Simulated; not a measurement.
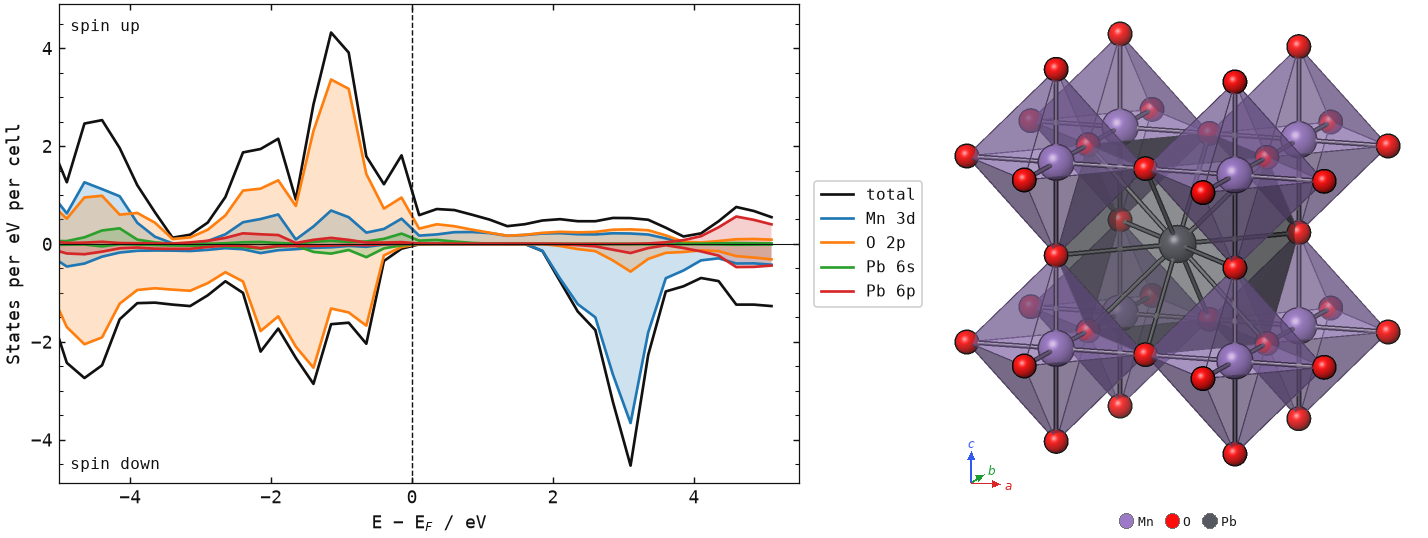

Write a caption that states what the plot shows.

Density of states of MnPbO₃, space group Pm-3m, 5 atoms in the cell, a structure borrowed from another compound, beside the structure. Computed with an electronic-structure code: DFT with PBEsol, PAW plane waves, Ueff = 3.18 eV on Mn d, spin-polarised, 6×6×6 k mesh, 420 eV cutoff, Fermi-Dirac smearing of 0.012 eV. Energies are counted from the Fermi level. The partial curves are projected on Löwdin-orthogonalised atomic shells. Spin-down states are drawn negative.

It is a metal. The density of states at the Fermi level isn't well fixed here: it changes fast, and within 0.3 eV it runs from 0.6 to 1.9 per eV and cell. By projected weight, the states within 0.3 eV of the Fermi level are O 2p (55 %), Mn 3d (30 %) and Pb 6s (10 %). The two spin channels differ: the cell has a net moment of 3.0 μB, with spin up in the majority.

The structure was built from a prototype or by substitution, so it need not be a known phase. Spin-orbit coupling is left out, which matters for Pb.

Time and hardware: the run behind this (5 atoms in its input) took 56 s on one thread (processor not recorded). The program was a development build.
